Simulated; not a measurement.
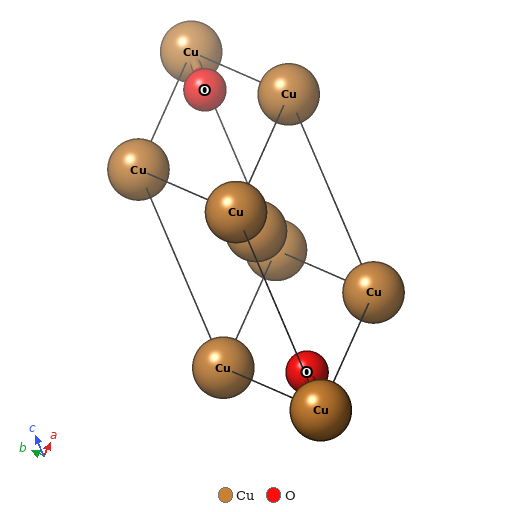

System: CuO, space group R-3m (No. 166) (cell built by us, not taken from a database). The picture shows the cell.

The given structure:
```xyz
4
Lattice="1.5136 0.8739 5.6677 -1.5136 0.8739 5.6677 0.0000 -1.7478 5.6677" Properties=species:S:1:pos:R:3 pbc="T T T"
Cu    0.0000    0.0000    0.0000
Cu    0.0000    0.0000    8.5015
O     0.0000    0.0000    1.8051
O     0.0000    0.0000   15.1979
```

Method: several magnetic starts of one crystal ranked with cell and atoms relaxed in each order, signs over the magnetic atoms (u up, d down); plane-wave DFT of a periodic cell. Level: PBE.

- cell charge: 0 e
- exact exchange fraction: 0
- potentials: PAW default
- wave cutoff: 420 eV
- k mesh: 18x18x18
- occupation rule: Gaussian
- occupation width: 0.1 eV

Predict the energy above the lowest of each magnetic start. The cases: non-magnetic; ferromagnetic.

Among these starts the lowest is ferromagnetic; non-magnetic is 7.161 meV/atom higher.

```csv
magnetic start,energy above the lowest (meV/atom),largest site moment (μB),final order
non-magnetic,7.161,0.000,non-magnetic
ferromagnetic,0.000,0.649,ferromagnetic
```

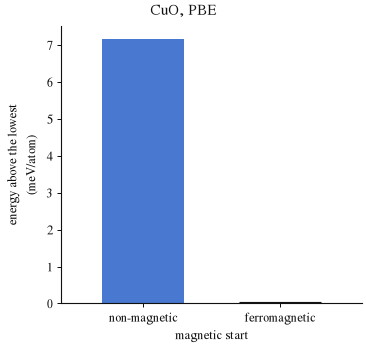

Cost: of two timed runs behind this (PBE cell relaxation; inputs of 4 atoms), the shorter took 5.2 min of wall time and the longer 5.3 min, on one thread of Arm Neoverse V1. Launch command: `dft run input.yaml --threads 1 --pin off --max-ram 2560MiB --backend cpu --events-out ev --progress --plain --runs-dir out`. The hosts were shared with other jobs. The program was a development build.
